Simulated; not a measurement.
Geometry relaxation of Ga₃N₂ (part 2 of 2)

Continued. System: Ga₃N₂ (R-3m, 5 atoms in the cell). Method: DFT PBE, scalar-relativistic, plane waves, PAW, no spin polarisation; cutoff 420 eV, 12×12×12 k-mesh, Gaussian smearing of 0.1 eV. The structure was made by swapping elements on the sites of another compound; it need not be a known phase. It belongs to a series of runs on one base structure; here: anti-tetradymite type (R-3m, No. 166).

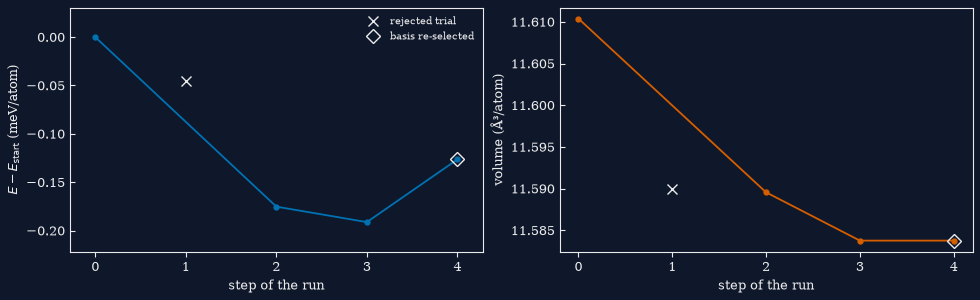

**Figure 1.** Progress of the relaxation, step by step (the first geometry is step 0 here and step 1 in the log). The atoms keep their places relative to the cell (all moves are under 0.005 Å). The volume changes by −0.2 %, with a = b 3.099 → 3.093 Å (−0.2 %), c 20.935 → 20.972 Å (+0.2 %). The space group stays R-3m (No. 166). After 3 geometry steps the energy has fallen by 0.2 meV per atom. The largest force component goes from 0.0075 to 0.00063 eV/Å. Pressure: −0.31 GPa at the start and 0.00 GPa at the end. The line search rejected the trial step at point 1 (counted from 0) and went back. A last SCF at the same geometry on a re-selected plane-wave basis shifts the energy by +0.1 meV per atom.

```
basis re-selected at this cell: Δ(F+E_penalty+E_count) = +3.236e-4 eV, ΔP = -0.006 GPa vs the last step (what re-selecting the basis moved, of the pressure what is left beyond the Pulay correction that the steps carried, after the strain that the cell walked since its last selection, with what the two solves' SCF thresholds leave and, on support functions, any second-order correction that the steps lacked; it is no measure of the basis error at this ecutwfc). This SCF's stress stands 7.89e-3 GPa from its target on what of the cell is left free (relax.cell.stress_tol is 5.00e-2 GPa) and its largest allowed force component is 6.25e-4 eV/Å (relax.f_tol is 1.00e-2 eV/Å): within both
SCF converged after 5 iterations
Free energy (F): -12116.591875 eV
Harris-Foulkes:  -12116.591875 eV  (|F-HF|=2.36e-11)
Internal energy: -12116.590404 eV  (E = F + TS)
E sigma→0 (E₀):  -12116.591140 eV
Entropy (-TS):   -0.001471 eV (-0.294 meV/atom)
Fermi energy:    12.827221 eV
--- Per-component energies (eV) ---
  E_band       = 30.972057
  E_kinetic    = 605.779267
  E_local      = -5218.845788  (includes V_loc(G=0)·N_el)
  E_nonlocal   = 1373.707330
  E_hartree    = 2441.138305
  E_xc         = -326.153417
  E_vxc        = -325.555644  (∫ρ·V_xc dr)
  E_paw        = -6229.195086  (= ΣΔE_a)
  E_vpaw       = -1286.389608  (= ΣTr[D̂ρ^β])
  E_aug_tail   = -0.000189  (compensation charges beyond the density's cutoff)
  E_ewald      = -4763.020827
  E_smearing   = -0.001471  (= −TS)
  E_closure    = 0.000000  (closes the sum)
  Σ components = -12116.591875   (vs F -12116.591875, Δ=0.00e0)
--- Forces (eV/Å), atoms counted from 1 ---
  atom   1  Ga     0.00000000     0.00000000     0.00000000
  atom   2  Ga     0.00000000    -0.00000000     0.00062541
  atom   3  Ga     0.00000000     0.00000000    -0.00062541
  atom   4  N     -0.00000000    -0.00000000    -0.00043025
  atom   5  N      0.00000000     0.00000000     0.00043025
  max |Σ_I F_I| component: 9.25e-18 eV/Å
--- Stress (GPa, compression-positive) ---
       -0.007556      -0.000000       0.000000
       -0.000000      -0.007556      -0.000000
        0.000000      -0.000000       0.007891
  P = ⅓ Tr σ = -0.0024 GPa (-0.024 kbar)
--- Band table (eV; the first three rows and the last of 189) ---
  k-point 0: bands = ["-4.9131", "-3.4774", "-2.8388", "-2.8247", "-2.8247", "-2.6967", "-2.6967", "-2.5704", "-2.5704", "-2.5471", "-2.5471", "-2.5396", "-2.4443", "-2.3771", "-2.3771", "-2.3103", "-2.3103", "2.2336", "7.5324", "7.5467", "10.6605", "10.6605", "10.7870", "10.7870", "14.3482", "14.5623", "17.7728", "20.1464", "20.3931", "20.3931"]
  k-point 1: bands = ["-4.8177", "-3.5444", "-2.8298", "-2.8122", "-2.7715", "-2.7000", "-2.6845", "-2.5889", "-2.5673", "-2.5540", "-2.5332", "-2.4738", "-2.4382", "-2.3791", "-2.3462", "-2.3064", "-2.3035", "2.3746", "7.3367", "7.7570", "10.0858", "10.4279", "10.4302", "10.8189", "14.6302", "15.0480", "17.8880", "18.7984", "19.6998", "20.0197"]
  k-point 2: bands = ["-4.5493", "-3.6653", "-2.8109", "-2.7820", "-2.7586", "-2.7066", "-2.6450", "-2.6029", "-2.5550", "-2.5451", "-2.4979", "-2.4513", "-2.4272", "-2.3796", "-2.2996", "-2.2788", "-2.0687", "2.7955", "6.9741", "7.8194", "9.2089", "9.7462", "10.0167", "10.7056", "14.8464", "15.7712", "17.3578", "17.5556", "19.0164", "19.5254"]
  k-point 188: bands = ["-4.8191", "-3.6450", "-2.8433", "-2.8170", "-2.8170", "-2.7038", "-2.7038", "-2.5921", "-2.5921", "-2.5843", "-2.5212", "-2.5212", "-2.4344", "-2.3927", "-2.3927", "-2.2993", "-2.2993", "3.3490", "4.5915", "10.6617", "10.6617", "10.7705", "10.7872", "10.7872", "11.9898", "15.3195", "18.0568", "19.6928", "19.6928", "21.8343"]
--- Relaxed structure (4 steps of the walk, 3 accepted, 1 SCFs on fresh bases) ---
  F+E_penalty+E_count = -12116.59187488 eV   max|allowed force component| = 6.254e-4 eV/Å   (the final SCF, on the basis selected at the relaxed cell)
  cell:  # Å, volume = 57.9188 Å³
    - [1.5465143932368566, 0.8928805012409292, 6.99070904866392]
    - [-1.5465143932368566, 0.8928805012409292, 6.99070904866392]
    - [4.3758581475640417e-35, -1.7857610024818598, 6.99070904866392]
  atoms:
    - { symbol: Ga, position: [-1.0834054926164369e-35, 4.700984551270256e-36, -3.066535187447054e-36] }
    - { symbol: Ga, position: [0.21623944383801463, 0.21623944383801463, 0.2162394438380146] }
    - { symbol: Ga, position: [0.7837605561619854, 0.7837605561619854, 0.7837605561619851] }
    - { symbol: N, position: [0.39234517087246096, 0.39234517087246096, 0.39234517087246096] }
    - { symbol: N, position: [0.607654829127539, 0.607654829127539, 0.6076548291275389] }
```

**Trajectory as extended XYZ (Å, eV, eV/Å), 5 frames, from step=1 to step=5**
```
5
Lattice="1.5497 0.8947 6.9783 -1.5497 0.8947 6.9783 0.0000 -1.7894 6.9783" Properties=species:S:1:pos:R:3:forces:R:3 step=1 energy=-12116.59124 pressure_GPa=-0.31
Ga    0.0000    0.0000    0.0000    0.0000   0.0000   0.0000
Ga    0.0000    0.0000    4.5267    0.0000   0.0000   0.0010
Ga    0.0000    0.0000   16.4082    0.0000   0.0000  -0.0010
N     0.0000    0.0000    8.2147    0.0000   0.0000  -0.0075
N     0.0000    0.0000   12.7202    0.0000   0.0000   0.0075
5
Lattice="1.5447 0.8918 7.0112 -1.5447 0.8918 7.0112 0.0000 -1.7836 7.0112" Properties=species:S:1:pos:R:3:forces:R:3 step=2 energy=-12116.59147 pressure_GPa=-0.14 accepted=F
Ga    0.0000    0.0000    0.0000    0.0000   0.0000   0.0000
Ga    0.0000    0.0000    4.5471    0.0000   0.0000   0.0365
Ga    0.0000    0.0000   16.4866    0.0000   0.0000  -0.0365
N     0.0000    0.0000    8.2534    0.0000   0.0000  -0.0093
N     0.0000    0.0000   12.7803    0.0000   0.0000   0.0093
5
Lattice="1.5468 0.8930 6.9921 -1.5468 0.8930 6.9921 0.0000 -1.7860 6.9921" Properties=species:S:1:pos:R:3:forces:R:3 step=3 energy=-12116.59212 pressure_GPa=-0.07
Ga    0.0000    0.0000    0.0000    0.0000   0.0000   0.0000
Ga    0.0000    0.0000    4.5359    0.0000   0.0000   0.0016
Ga    0.0000    0.0000   16.4403    0.0000   0.0000  -0.0016
N     0.0000    0.0000    8.2302    0.0000   0.0000  -0.0043
N     0.0000    0.0000   12.7460    0.0000   0.0000   0.0043
5
Lattice="1.5465 0.8929 6.9907 -1.5465 0.8929 6.9907 0.0000 -1.7858 6.9907" Properties=species:S:1:pos:R:3:forces:R:3 step=4 energy=-12116.59220 pressure_GPa=0.00
Ga    0.0000    0.0000    0.0000    0.0000   0.0000   0.0000
Ga    0.0000    0.0000    4.5350    0.0000   0.0000   0.0006
Ga    0.0000    0.0000   16.4371    0.0000   0.0000  -0.0006
N     0.0000    0.0000    8.2283    0.0000   0.0000  -0.0004
N     0.0000    0.0000   12.7438    0.0000   0.0000   0.0004
5
Lattice="1.5465 0.8929 6.9907 -1.5465 0.8929 6.9907 0.0000 -1.7858 6.9907" Properties=species:S:1:pos:R:3:forces:R:3 step=5 energy=-12116.59188 pressure_GPa=-0.00
Ga    0.0000    0.0000    0.0000    0.0000   0.0000   0.0000
Ga    0.0000    0.0000    4.5350    0.0000   0.0000   0.0006
Ga    0.0000    0.0000   16.4371    0.0000   0.0000  -0.0006
N     0.0000    0.0000    8.2283    0.0000   0.0000  -0.0004
N     0.0000    0.0000   12.7438    0.0000   0.0000   0.0004
```

The run was set up as follows.

**Input**
```yaml
crystal:
  lattice:
    - [1.5496661189, 0.8947001509, 6.9783062304]
    - [-1.5496661189, 0.8947001509, 6.9783062304]
    - [0.0, -1.7894003018, 6.9783062304]
  atoms:
    - { symbol: Ga, position: [0.0, 0.0, 0.0] }
    - { symbol: Ga, position: [0.2162266116, 0.2162266116, 0.2162266116] }
    - { symbol: Ga, position: [0.7837733884, 0.7837733884, 0.7837733884] }
    - { symbol: "N", position: [0.3923930036, 0.3923930036, 0.3923930036] }
    - { symbol: "N", position: [0.6076069964, 0.6076069964, 0.6076069964] }
basis:
  ecutwfc: 420
kpoints:
  mp_grid: { grid: [12, 12, 12] }
hamiltonian:
  xc: pbe
scf:
  occupations: { method: gaussian, width: 0.1 }
output:
  forces: true
  stress: true
  eigenvalues: true
relax:
  adjacent_minimum: "off"
  f_tol: 0.01
  max_steps: 80
  cell: { stress_tol: 0.05 }
```

Launch command:
```bash
dft run input.yaml --threads 1 --pin off --max-ram 2560MiB --backend cpu --events-out ev --progress --plain --runs-dir out
```

**Results in brief**

- outcome: converged
- space group (tolerance 0.01 Å): R-3m (166)
- electrons treated: 49
- free energy: −12116.5919 eV
- Fermi energy: 12.827 eV
- gap on the k-point mesh: none (metallic)
- pressure: 0.00 GPa
- final volume: 57.92 Å³
- largest force (length of the vector) at the end: 0.001 eV/Å
- final cell: a = 7.215 Å, b = 7.215 Å, c = 7.215 Å, α = 24.75°, β = 24.75°, γ = 24.75°
- hardware: 1 thread of Intel Xeon (Granite Rapids), 192 GiB of memory available, shared host
- wall time: 41 s
- peak memory: 0.56 GiB

The cell holds an odd number of electrons but the run has no spin polarisation.
